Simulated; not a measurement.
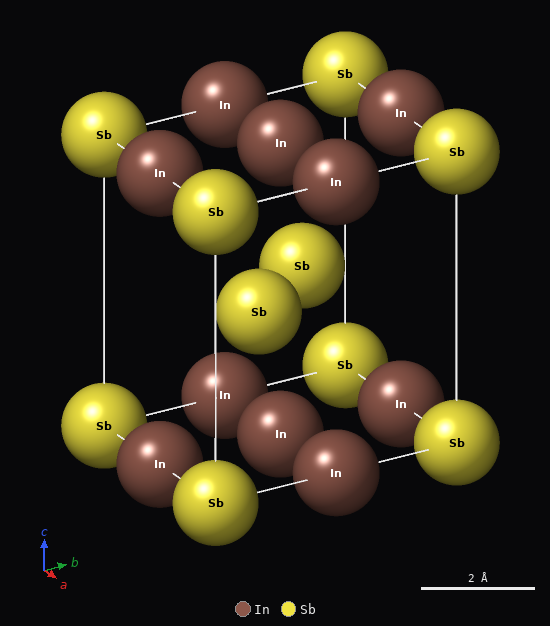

Spheres-only representation of a periodic structure, projected slightly off an axis. The conventional unit cell is outlined; an atom on or near a face, edge or corner is repeated at each equivalent position.

Cell constants: a = 6.43 Å, b = 6.43 Å, c = 5.33 Å, α = 90.00°, β = 90.00°, γ = 120.00°.

Question: Work out the formula from the picture.

Answer: InSb. The cell holds 3 In, 3 Sb, counting shared atoms by their share.

Question: Which space group does it belong to?

Answer: P6/mmm (No. 191), with In on 3f, Sb on 1a and Sb on 2d.

The cell started as a textbook structure type filled with these elements (whether it is the usual form wasn't checked). It was relaxed with the program, DFT PBE, scalar-relativistic, plane waves, PAW.

Run time: the PBE cell relaxation behind this (6 atoms in its input) needed 1.9 min on one thread (processor not recorded). The program was a development build.
